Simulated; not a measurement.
Input

```
crystal:
  lattice:
    - [2.9351873548, -0.0333073903, -0.0095811856]
    - [-1.4964387235, 2.5981928432, -0.0096631314]
    - [-0.0320440438, -0.0558183759, 9.902403003]
  atoms:
    - { symbol: Ti, position: [0.3364981741, 0.6632445332, 0.6258198438] }
    - { symbol: Ti, position: [0.673992612, 0.3394450788, 0.1245001832] }
    - { symbol: O, position: [0.6742441418, 0.3424375383, 0.7181040202] }
    - { symbol: O, position: [0.3215445833, 0.6456176472, 0.223235533] }
    - { symbol: O, position: [0.0215680264, 0.0193107062, 0.028595272] }
    - { symbol: O, position: [0.0228596477, -0.0067773465, 0.5246184192] }
kpoints:
  mp_grid: { grid: [6, 6, 2] }
hamiltonian:
  xc: pbesol
scf:
  occupations: { method: fermi_dirac, width: 0.05 }
relax:
  f_tol: 0.01
  cell: {}
  max_steps: 120
output:
  write_density: true
  write_potential: true
  elf: true
  volumetric_format: npy
```

Command:

```sh
dft run input.yaml --threads 2 --pin off --max-ram 2211MiB --backend cpu --events-out ev --progress --plain --runs-dir out
```

Below, planes, directions and counts refer to the standardised cell (a = 5.13 Å, b = 2.96 Å, c = 9.91 Å, α = 90.19°, β = 90.41°, γ = 90.00°).

The fields are those of the relaxed geometry.

Space group P1; a cell that goes back to a database of computed crystals (as listed there, or changed since), not necessarily the ambient phase; started from the SnS2-186 prototype, which need not be the ambient phase; changed on purpose from its base cell (shaken); computed without spin polarisation.

These are results of DFT, PBEsol, plane waves, PAW, not measurements.

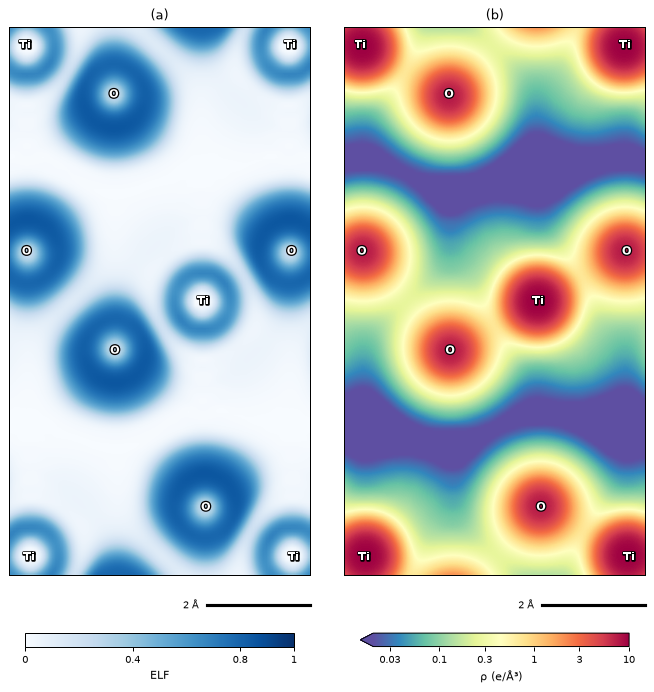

TiO₂. (a) ELF; (b) valence charge density (pseudo) on the (010) plane of the standardised cell.

The density is the valence pseudo-density of a PAW calculation; it isn't the true density close to the nuclei.

Q: Describe what can be read from this map.

A: Atoms in the plane: Ti and O.
Ti–O (1.96 Å): ρ is about 0.72 e/Å³ halfway; the ELF peaks at about 0.80 in the valence shell of O, 0.6 Å from its nucleus, and is about 0.20 at the midpoint (no shared electron pair shows on this line).
Between the atoms the lowest density in this plane is 0.006 e/Å³.
The features right at Ti lie inside the PAW spheres, where the map follows smoothed inner orbitals and isn't to be read closely.

Q: Metal or insulator at this level of theory?

A: It is gapped, with a Kohn–Sham gap of 2.7 eV on the k-point mesh, an upper bound to the gap of this method.

Cost: the PBEsol relaxation behind this (6 atoms in its input) needed 37 s (wall time) on 2 threads of Intel Xeon Platinum 8488C (Sapphire Rapids), with a peak memory of 0.45 GiB. The host was shared, so the time is rough. The program was a development build.
